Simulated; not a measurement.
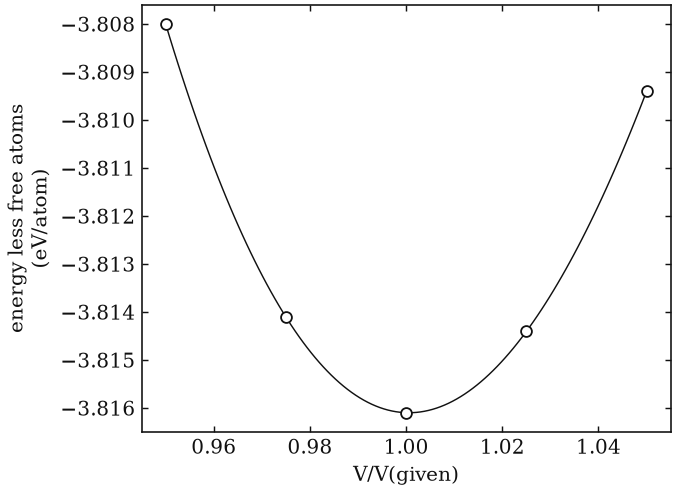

Plotted: energy less free atoms against V/V(given) for Y, space group Pm-3m (No. 221).

Starting cell:
```
Y
1.0
     3.26580    0.00000    0.00000
     0.00000    3.26580    0.00000
     0.00000    0.00000    3.26580
Y
1
Direct
  0.00000 0.00000 0.00000
```

Calculation: periodic Kohn-Sham DFT of a crystal at fixed atoms, scaled to the stated factor times the given cell; pressure positive in compression, energy less spherical unpolarised free atoms. Level: PBE.

- method: all-electron LAPW
- relativity: scalar
- k mesh: 11×11×11
- occupations: Fermi–Dirac
- smearing width: 0.08 eV
- basis error target: 1 (meV/atom)
- nucleus: Gaussian

V(given) is 34.83 Å³/atom.

From this curve and the settings, what does the calculation give for the pressure at the same points?

The pressure falls from 1.518 GPa at V/V(given) 0.950 to −1.198 GPa at 1.050, and changes sign near 1.001.

```
V/V(given)  pressure (GPa)
     0.950           1.518
     0.975           0.726
     1.000           0.013
     1.025          -0.626
     1.050          -1.198
```

Timing: 5 timed runs behind this took 3.3 to 5.5 s of wall time each (median 3.3 s), on one thread (processor not recorded). Launch command: `dft run input.yaml --threads 1 --pin off --max-ram 2048MiB --backend cpu --events-out ev --progress --plain --runs-dir out`. The program was a development build.
